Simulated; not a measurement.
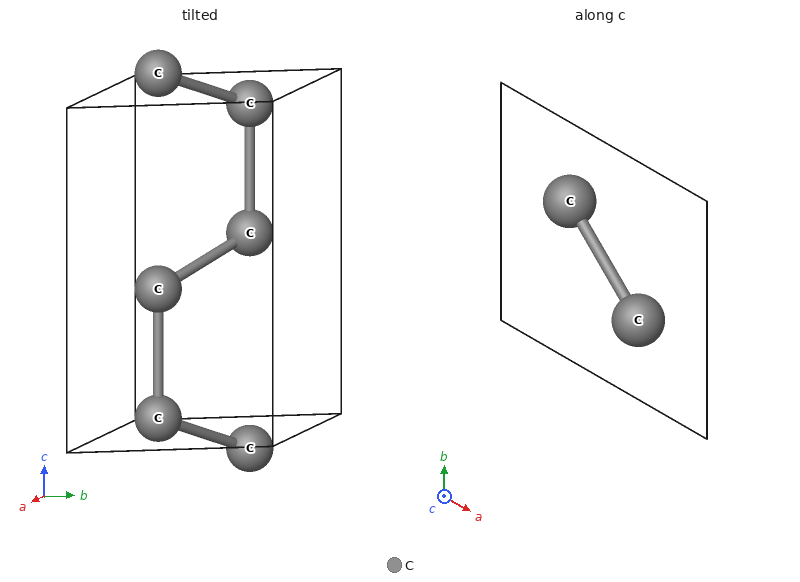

The image is a ball-and-stick drawing of a crystal, viewed slightly off an axis and along the c axis. Atoms at the boundary of the conventional unit cell (the box) are drawn once for each face, edge or corner they touch.

C, hexagonal diamond (lonsdaleite type), space group P6_3/mmc (No. 194), a = 2.503 Å, b = 2.503 Å, c = 4.169 Å, α = 90.00°, β = 90.00°, γ = 120.00°. The initial geometry was a structure type filled with this element by a generator (whether the element takes this form wasn't checked). Earlier steps of the study may have refined or changed the cell and positions. The program was used for an electronic-structure calculation on it.

This one geometry was computed with an electronic-structure code (DFT, plane waves, PAW) at three levels of theory: r2SCAN, PBE and HSE06. It was relaxed beforehand with r2SCAN.

Q: Which level gives the highest pressure at this volume, and what does that say about its equilibrium volume?

A: Highest: PBE (4.2 GPa), which points to the largest equilibrium volume. Lowest, with the smallest volume: HSE06 (-5.7 GPa). Levels within 0.5 GPa of each other can't be told apart.

Q: How does the band gap change with the level of theory?

A: PBE: a gap of 3.32 eV, indirect; r2SCAN: a gap of 3.60 eV, indirect; HSE06: a gap of 4.38 eV, indirect.

Q: Collect the results in a table.

A:
| level | cutoff (eV) | k-mesh of the run's cell | gap (eV) | pressure (GPa) |
| --- | --- | --- | --- | --- |
| r2SCAN | 500 | 12×12×6 | 3.60 | 0.0 |
| PBE | 420 | 12×12×6 | 3.32 | 4.2 |
| HSE06 | 420 | 9×9×4 | 4.38 | -5.7 |

Gaps are taken on the k-mesh, the band path or extra points of each run.

Wall-clock times with 4 atoms in the input: PBE single point, 1.2 s; r2SCAN single point, 2.3 s; HSE06 single point, 37 s. They ran on 2 threads of Arm Neoverse V1. Launch command: `dft run input.yaml --threads 2 --pin off --max-ram 2211MiB --backend cpu --events-out ev --progress --plain --runs-dir out`. The times give a sense of scale, and aren't a controlled comparison. The hosts were shared, so the times are rough. The program was a development build.
